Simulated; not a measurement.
# Geometry relaxation, with input and output: Ru (part 3 of 3)

Ru (slab, 6 atoms in the cell); DFT, r2SCAN, PAW with the program's default frozen-core files, scalar-relativistic, no spin polarisation; cutoff 500 eV, 12×8×1 k-mesh, Fermi–Dirac smearing of 0.08 eV. It belongs to a series of runs on one base structure; here: atoms relaxed, PAW files.

Geometry of the input (Å; fractional positions):
```
2.7034  0.0000  0.0000
0.0000  4.2641  0.0000
0.0000  0.0000  21.4628
Ru 0.7500  0.7500  0.3727
Ru 0.2500  0.2500  0.4091
Ru 0.2500  0.7500  0.4818
Ru 0.7500  0.2500  0.5182
Ru 0.7500  0.7500  0.5909
Ru 0.2500  0.2500  0.6273
```

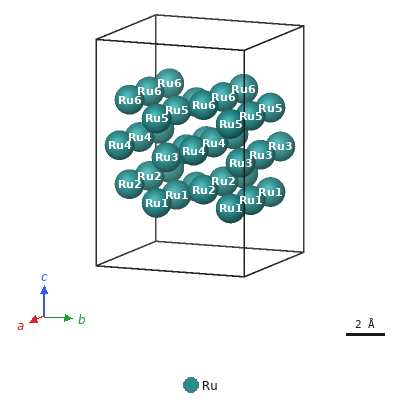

Figure 1. The geometry at step 3 of the log (spheres-only view of the 3 × 2 repeat of the cell, with the vacuum cut short, seen slightly off an axis; atoms are numbered from 1 in the order of the input).

**Output, continued**
```
  k-point 1: bands = ["-70.9203", "-70.7580", "-70.5110", "-70.4977", "-70.2251", "-70.2225", "-40.5665", "-40.3271", "-40.2437", "-40.0889", "-39.9984", "-39.9116", "-39.7058", "-39.6526", "-39.5691", "-39.5502", "-39.4503", "-39.4276", "-39.3524", "-39.3290", "-39.1447", "-39.1424", "-39.1158", "-39.1058", "-2.9765", "-1.7882", "-1.6240", "-1.5316", "-1.2321", "-0.8304", "-0.3728", "0.8662", "1.1942", "1.4639", "1.5461", "1.8938", "1.9690", "2.0858", "2.1325", "2.3434", "2.7143", "2.8177", "2.9243", "2.9375", "2.9471", "3.7295", "3.9587", "4.0245", "4.1539", "4.4906", "4.5598", "4.6514", "5.7573", "5.8409", "6.0605", "6.6201", "6.6478", "6.6564"]
  k-point 2: bands = ["-70.9004", "-70.7756", "-70.5013", "-70.4900", "-70.2356", "-70.2331", "-40.4996", "-40.3177", "-40.2998", "-39.9941", "-39.8810", "-39.8740", "-39.7737", "-39.6821", "-39.6102", "-39.5413", "-39.4262", "-39.4060", "-39.3676", "-39.3268", "-39.2146", "-39.2107", "-39.1407", "-39.1308", "-2.5094", "-1.7990", "-1.5945", "-1.2450", "-1.0824", "-0.5822", "0.1769", "0.4205", "1.1047", "1.4040", "1.5333", "1.5534", "1.7210", "1.9672", "2.0045", "2.2034", "2.4731", "2.7801", "2.8148", "2.9797", "3.4895", "3.9692", "4.1192", "4.1526", "4.3224", "4.5552", "5.1340", "5.2921", "5.2984", "5.7725", "5.7968", "5.9436", "6.3073", "6.3228"]
  k-point 34: bands = ["-70.7710", "-70.7710", "-70.4257", "-70.4257", "-70.1943", "-70.1943", "-40.5877", "-40.5877", "-40.3334", "-40.3334", "-40.1179", "-40.1179", "-39.8318", "-39.8318", "-39.7664", "-39.7664", "-39.5380", "-39.5380", "-39.3675", "-39.3675", "-39.3652", "-39.3652", "-39.2404", "-39.2404", "-1.6010", "-1.6010", "-1.3452", "-1.3452", "-0.7042", "-0.7042", "0.0283", "0.0283", "0.1475", "0.1475", "0.8982", "0.8982", "2.5114", "2.5114", "3.0507", "3.0507", "3.2298", "3.2298", "3.5766", "3.5766", "4.6112", "4.6112", "5.2276", "5.2276", "5.6665", "5.6665", "6.1417", "6.1417", "6.5158", "6.5158", "8.0148", "8.0148", "9.0531", "9.0531"]
--- Relaxed structure (5 steps of the walk, 5 accepted, 0 SCFs on fresh bases) ---
  F+E_penalty+E_count = -35339.77703956 eV   max|allowed force component| = 5.887e-4 eV/Å
  atoms:
    - { symbol: Ru, position: [0.7499999999999999, 0.75, 0.37889336130619267] }
    - { symbol: Ru, position: [0.24999999999999997, 0.25, 0.4087990301101592] }
    - { symbol: Ru, position: [0.24999999999999997, 0.75, 0.48294604712931116] }
    - { symbol: Ru, position: [0.7499999999999999, 0.25, 0.5170539531834042] }
    - { symbol: Ru, position: [0.7499999999999999, 0.75, 0.5912009697326772] }
    - { symbol: Ru, position: [0.24999999999999997, 0.25, 0.6211066385382555] }
```

**File rho_z.tsv**
```
# z_ang	rho[e/angstrom^3]
# format = dft-planar-average/11
# lattice	2.703370747	0.000000000	0.000000000
# lattice	0.000000000	4.264082115	0.000000000
# lattice	0.000000000	0.000000000	21.462800000
# sites	6
# site	44	2.027528060	3.198061586	8.132112435
# site	44	0.675842687	1.066020529	8.773971823
# site	44	0.675842687	3.198061586	10.365374420
# site	44	2.027528060	1.066020529	11.097425586
# site	44	2.027528060	3.198061586	12.688828173
# site	44	0.675842687	1.066020529	13.330687562
0.000000	5.851925e-6
0.134143	-5.827572e-6
0.268285	5.811390e-6
0.402427	-5.748388e-6
0.536570	5.699626e-6
0.670713	-5.589974e-6
0.804855	5.508395e-6
0.938998	-5.351240e-6
1.073140	5.250899e-6
1.207283	-5.030011e-6
1.341425	4.923009e-6
1.475568	-4.621186e-6
1.609710	4.545387e-6
1.743853	-4.114206e-6
1.877995	4.128467e-6
2.012138	-3.483641e-6
2.146280	3.719602e-6
2.280423	-2.684536e-6
2.414565	3.383441e-6
2.548707	-1.610702e-6
2.682850	3.274993e-6
2.816993	-7.370549e-8
2.951135	3.673748e-6
3.085278	2.348521e-6
3.219420	5.165918e-6
3.353563	6.437243e-6
3.487705	8.896634e-6
3.621848	1.387431e-5
3.755990	1.719460e-5
3.890132	2.786584e-5
4.024275	3.470832e-5
4.158418	5.514713e-5
4.292560	7.081907e-5
4.426703	1.087922e-4
4.560845	1.443119e-4
4.694987	2.157717e-4
4.829130	2.928965e-4
4.963273	4.288404e-4
5.097415	5.917793e-4
5.231558	8.551103e-4
5.365700	1.190697e-3
5.499842	1.703898e-3
5.633985	2.385966e-3
5.768128	3.394387e-3
5.902270	4.762832e-3
6.036413	6.744914e-3
6.170555	9.479515e-3
6.304698	1.340087e-2
6.438840	1.886784e-2
6.572983	2.671997e-2
6.707125	3.791658e-2
6.841267	5.437655e-2
6.975410	7.905854e-2
7.109553	1.181442e-1
7.243695	1.831505e-1
7.377838	2.991436e-1
7.511980	4.877771e-1
7.646123	7.404342e-1
7.780265	1.015255e0
7.914408	1.266185e0
8.048550	1.485438e0
8.182692	1.683690e0
8.316835	1.838873e0
8.450978	1.898559e0
8.585120	1.838927e0
8.719263	1.696189e0
8.853405	1.519909e0
8.987548	1.321917e0
9.121690	1.091400e0
9.255833	8.466350e-1
9.389975	6.435026e-1
9.524118	5.352987e-1
9.658260	5.530817e-1
9.792402	6.885443e-1
9.926545	8.989870e-1
10.060688	1.128778e0
10.194830	1.328703e0
10.328973	1.486506e0
10.463115	1.612316e0
10.597258	1.702750e0
10.731400	1.737169e0
10.865543	1.702750e0
10.999685	1.612316e0
11.133828	1.486506e0
11.267970	1.328703e0
11.402113	1.128778e0
11.536255	8.989871e-1
11.670397	6.885443e-1
11.804540	5.530817e-1
11.938683	5.352987e-1
12.072825	6.435026e-1
12.206968	8.466351e-1
12.341110	1.091400e0
12.475253	1.321917e0
12.609395	1.519909e0
12.743538	1.696189e0
12.877680	1.838927e0
13.011822	1.898559e0
13.145965	1.838873e0
13.280108	1.683690e0
13.414250	1.485438e0
13.548393	1.266185e0
13.682535	1.015255e0
13.816678	7.404342e-1
13.950820	4.877771e-1
14.084963	2.991436e-1
14.219105	1.831505e-1
14.353248	1.181442e-1
14.487390	7.905854e-2
14.621533	5.437655e-2
14.755675	3.791658e-2
14.889818	2.671997e-2
15.023960	1.886784e-2
15.158103	1.340087e-2
15.292245	9.479516e-3
15.426388	6.744915e-3
15.560530	4.762832e-3
15.694672	3.394387e-3
15.828815	2.385966e-3
15.962958	1.703898e-3
16.097100	1.190697e-3
16.231243	8.551102e-4
16.365385	5.917793e-4
16.499528	4.288404e-4
16.633670	2.928965e-4
16.767813	2.157717e-4
16.901955	1.443119e-4
17.036098	1.087923e-4
17.170240	7.081909e-5
17.304383	5.514715e-5
17.438525	3.470833e-5
17.572668	2.786586e-5
17.706810	1.719461e-5
17.840953	1.387432e-5
17.975095	8.896645e-6
18.109238	6.437252e-6
18.243380	5.165924e-6
18.377523	2.348524e-6
18.511665	3.673751e-6
18.645808	-7.370389e-8
18.779950	3.274993e-6
18.914093	-1.610703e-6
19.048235	3.383440e-6
19.182378	-2.684537e-6
19.316520	3.719601e-6
19.450662	-3.483643e-6
19.584805	4.128466e-6
19.718947	-4.114207e-6
19.853090	4.545386e-6
19.987233	-4.621187e-6
20.121375	4.923009e-6
20.255517	-5.030011e-6
20.389660	5.250899e-6
20.523803	-5.351239e-6
20.657945	5.508395e-6
20.792088	-5.589974e-6
20.926230	5.699626e-6
21.060372	-5.748388e-6
21.194515	5.811390e-6
21.328658	-5.827572e-6
```

**Trajectory as extended XYZ (Å, eV, eV/Å), 5 frames, from step=1 to step=5**
```
6
Lattice="2.7034 0.0000 0.0000 0.0000 4.2641 0.0000 0.0000 0.0000 21.4628" Properties=species:S:1:pos:R:3:forces:R:3 step=1 energy=-35339.62549
Ru    2.0275    3.1981    8.0000    0.0000   0.0000   1.0758
Ru    0.6758    1.0660    8.7804    0.0000   0.0000  -0.2088
Ru    0.6758    3.1981   10.3412    0.0000   0.0000   0.0210
Ru    2.0275    1.0660   11.1216    0.0000   0.0000  -0.0210
Ru    2.0275    3.1981   12.6824    0.0000   0.0000   0.2088
Ru    0.6758    1.0660   13.4628    0.0000   0.0000  -1.0758
6
Lattice="2.7034 0.0000 0.0000 0.0000 4.2641 0.0000 0.0000 0.0000 21.4628" Properties=species:S:1:pos:R:3:forces:R:3 step=2 energy=-35339.73332
Ru    2.0275    3.1981    8.1952    0.0000   0.0000  -0.5581
Ru    0.6758    1.0660    8.7981    0.0000   0.0000  -0.2453
Ru    0.6758    3.1981   10.3869    0.0000   0.0000  -0.1700
Ru    2.0275    1.0660   11.0759    0.0000   0.0000   0.1700
Ru    2.0275    3.1981   12.6647    0.0000   0.0000   0.2453
Ru    0.6758    1.0660   13.2676    0.0000   0.0000   0.5581
6
Lattice="2.7034 0.0000 0.0000 0.0000 4.2641 0.0000 0.0000 0.0000 21.4628" Properties=species:S:1:pos:R:3:forces:R:3 step=3 energy=-35339.77663
Ru    2.0275    3.1981    8.1342    0.0000   0.0000  -0.0083
Ru    0.6758    1.0660    8.7794    0.0000   0.0000  -0.0626
Ru    0.6758    3.1981   10.3669    0.0000   0.0000  -0.0249
Ru    2.0275    1.0660   11.0959    0.0000   0.0000   0.0249
Ru    2.0275    3.1981   12.6834    0.0000   0.0000   0.0626
Ru    0.6758    1.0660   13.3286    0.0000   0.0000   0.0083
6
Lattice="2.7034 0.0000 0.0000 0.0000 4.2641 0.0000 0.0000 0.0000 21.4628" Properties=species:S:1:pos:R:3:forces:R:3 step=4 energy=-35339.77695
Ru    2.0275    3.1981    8.1316    0.0000   0.0000  -0.0025
Ru    0.6758    1.0660    8.7713    0.0000   0.0000   0.0300
Ru    0.6758    3.1981   10.3646    0.0000   0.0000   0.0153
Ru    2.0275    1.0660   11.0982    0.0000   0.0000  -0.0153
Ru    2.0275    3.1981   12.6915    0.0000   0.0000  -0.0300
Ru    0.6758    1.0660   13.3312    0.0000   0.0000   0.0025
6
Lattice="2.7034 0.0000 0.0000 0.0000 4.2641 0.0000 0.0000 0.0000 21.4628" Properties=species:S:1:pos:R:3:forces:R:3 step=5 energy=-35339.77704
Ru    2.0275    3.1981    8.1321    0.0000   0.0000  -0.0005
Ru    0.6758    1.0660    8.7740    0.0000   0.0000  -0.0004
Ru    0.6758    3.1981   10.3654    0.0000   0.0000   0.0006
Ru    2.0275    1.0660   11.0974    0.0000   0.0000  -0.0006
Ru    2.0275    3.1981   12.6888    0.0000   0.0000   0.0004
Ru    0.6758    1.0660   13.3307    0.0000   0.0000   0.0005
```

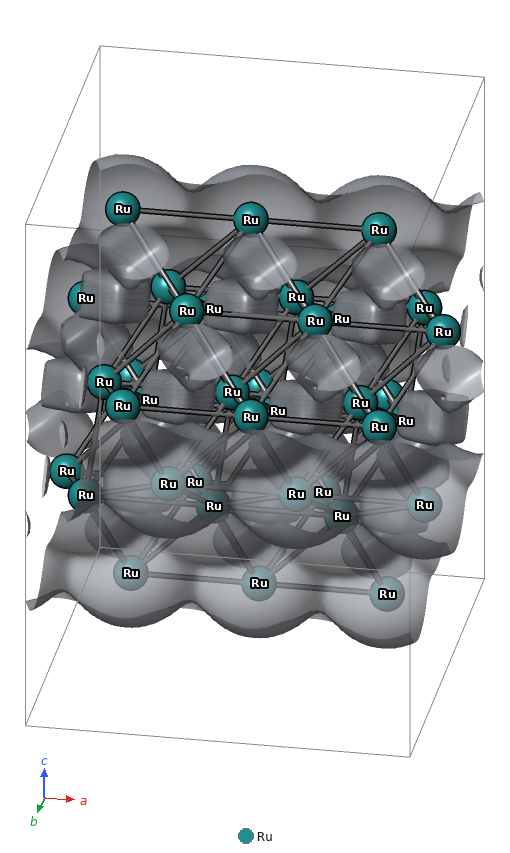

Figure 2. Isosurface of the valence pseudo-density at 0.3 e/Å³ (grey), seen at an oblique angle. Sticks mark near contacts. At this value the density is joined into sheets; it holds about 95 % of the electrons treated as valence (semicore included). On the grid the lowest density along these lines, outside the cores, is 0.46 e/Å³ (Ru–Ru, 2.60 Å), 0.4 e/Å³ (Ru–Ru, 2.66 Å) and 0.39 e/Å³ (Ru–Ru, 2.70 Å). The plotted fields are those of the smooth pseudo-waves, so they aren't physical inside the PAW spheres.

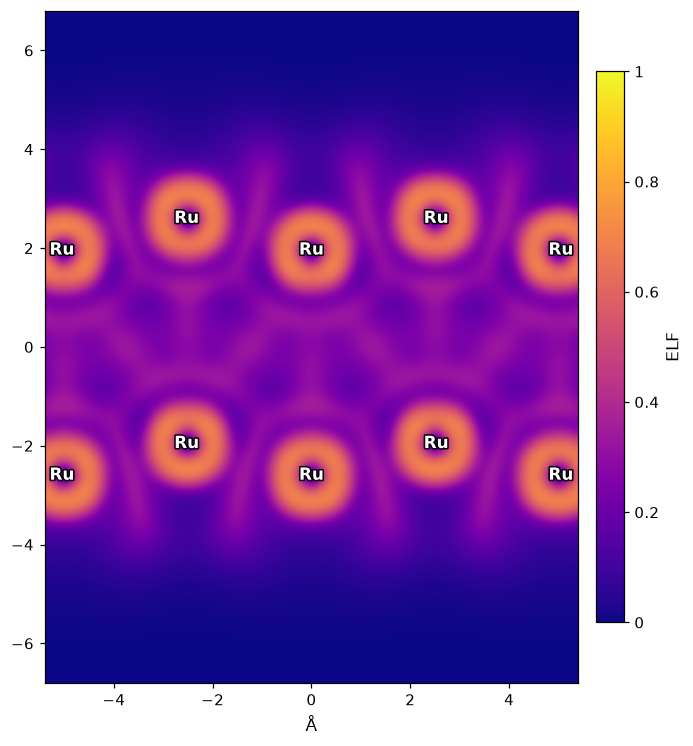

Figure 3. ELF on the (11̄0) plane of the calculation cell, a cut from vacuum to vacuum. Atoms in the plane: Ru. Ru–Ru (2.60 Å): the ELF is about 0.30 at the midpoint; no localised pair between them. The strong features right at Ru lie inside the PAW spheres (semicore, d or f shells) and say nothing about bonding.

The run behind this (6 atoms in its input) took 3.9 min of wall time on 2 threads of Arm Neoverse V2, with a peak memory of 1.2 GiB. Command: `dft run input.yaml --threads 2 --pin off --max-ram 4096MiB --backend cpu --events-out ev --progress --plain --runs-dir out`. The host was shared with other jobs. The program was a development build.
